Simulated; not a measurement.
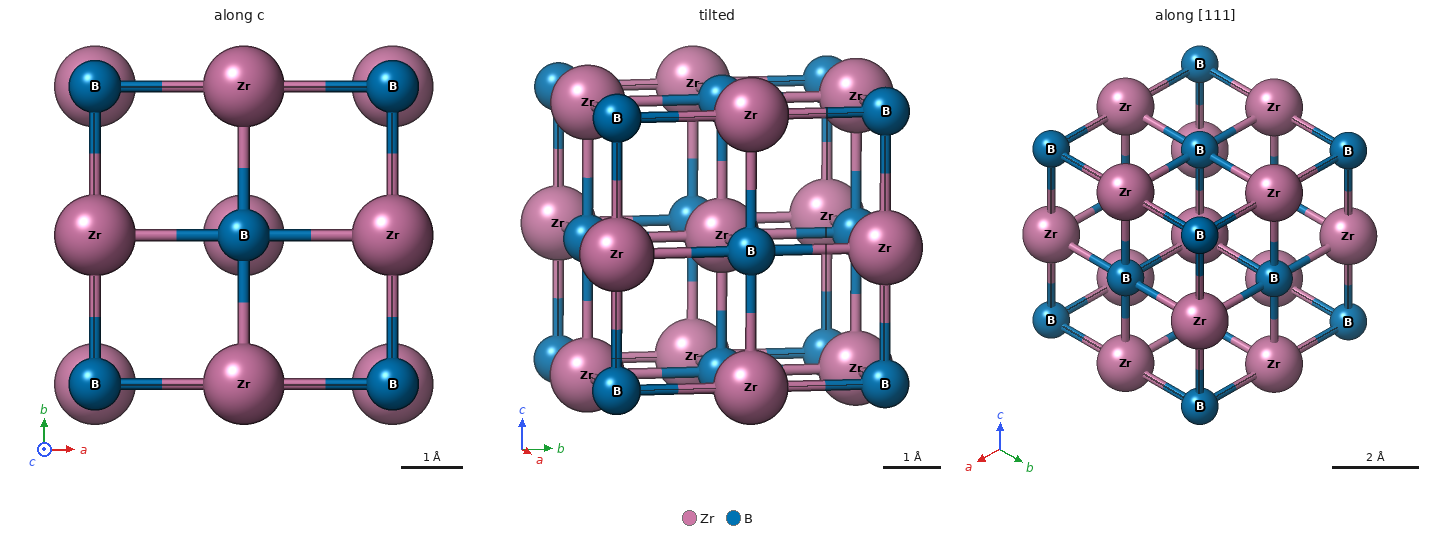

The crystal in a ball-and-stick representation, seen along the c axis, slightly off an axis and along [111]. The parallelepiped is the drawn cell (a repeat of the simulation cell).

### Determine the stoichiometry.

ZrB. The cell holds 4 Zr, 4 B, counting shared atoms by their share.

### Describe the coordination of Zr.

Six B in an octahedral arrangement at about 2.5 Å. Some metal-metal contacts may not be counted.

### Does the bonding give isolated units, chains, sheets or a framework?

The bonds build a three-dimensional framework.

Starting structure: a structure type known for this compound. The cell was then strained or its atoms displaced on purpose. The program was used for an electronic-structure calculation on it.

Cost: the PBE single point behind this (2 atoms in its input) took 2.7 s on 2 threads of Arm Neoverse V1, with a peak memory of 0.38 GiB. The host was shared, so the time is rough. The program was a development build.
